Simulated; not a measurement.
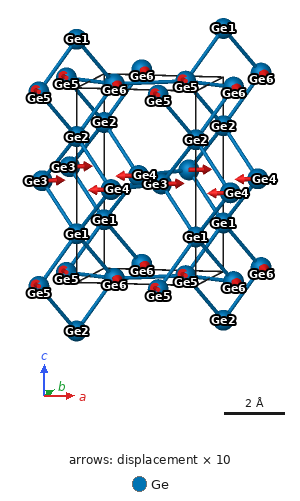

A relaxation of solid Ge (a generated structure, set up in P4_2/m) (coarse preliminary run). The starting structure is drawn; red arrows show the displacements (the part carried along by the change of the cell is left out), 10 times their true length.

A ball-and-stick model of the cell of the calculation, seen slightly off an axis.

All numbers below come from DFT PBE, scalar-relativistic, plane waves, PAW.

Input file:
```yaml
crystal:
  lattice:
    - [4.12353409, 0.0, 0.0]
    - [0.0, 4.12353409, 0.0]
    - [0.0, 0.0, 6.5983664]
  atoms:
    - { symbol: Ge, position: [0.0, 0.0, 0.25] }
    - { symbol: Ge, position: [0.0, 0.0, 0.75] }
    - { symbol: Ge, position: [0.65668231, 0.23681633, 0.5] }
    - { symbol: Ge, position: [0.34331769, 0.76318367, 0.5] }
    - { symbol: Ge, position: [0.76318367, 0.65668231, 0.0] }
    - { symbol: Ge, position: [0.23681633, 0.34331769, 0.0] }
basis:
  ecutwfc: 420
kpoints:
  mp_grid: { grid: [4, 4, 4] }
hamiltonian:
  xc: pbe
scf:
  occupations: { method: gaussian, width: 0.1 }
  lower_state_search: "off"
output:
  forces: true
  stress: true
  eigenvalues: true
relax:
  adjacent_minimum: "off"
  f_tol: 0.04
  max_steps: 70
  cell: { stress_tol: 0.4 }
```

Launched with:
```bash
dft run input.yaml --threads 1 --pin off --max-ram 2560MiB --backend cpu --events-out ev --progress --plain --runs-dir out
```

Question: What did the optimiser do to the structure, and how much energy did it gain?

Answer: The energy falls by 1.198 eV per cell of the calculation in 5 accepted moves (7 points after the start). Largest force component: 1.5 eV/Å at the start, 0.0022 eV/Å at the end. Pressure: 16.27 GPa at the start and 0.00 GPa at the end. The SCF was repeated twice at an unchanged geometry on a basis and grid sized afresh for the cell, which shifted the energy by 20.7 meV per cell of the calculation at most. The largest moves relative to the cell, 0.080 Å, are those of Ge3, Ge4, Ge5 and Ge6. Ge6 goes along [1 −2 0]. The drawn cell changes as follows: a = b 4.124 → 4.232 Å (+2.6 %), c 6.598 → 7.434 Å (+12.7 %); the volume changes by +18.7 %. Some distances before and after: Ge3–Ge4 2.342 → 2.542 Å, Ge1–Ge3 2.383 → 2.536 Å, Ge3–Ge4 (another image) 2.526 → 2.614 Å. Bond angles that change, for instance: Ge3–Ge1–Ge4 92.4° → 85.8°, Ge1–Ge3–Ge2 87.6° → 94.2°, Ge4–Ge3–Ge4 115.7° → 110.3°. The space group stays P4_2/m (No. 84). The run took 2 min on 1 thread of Intel(R) Xeon(R) Processor @ 2.50GHz (Skylake/Cascade Lake), on a shared host, peak memory 0.44 GiB.

Limits of the set-up: the k-point mesh may be coarse for a cell with partly filled bands.
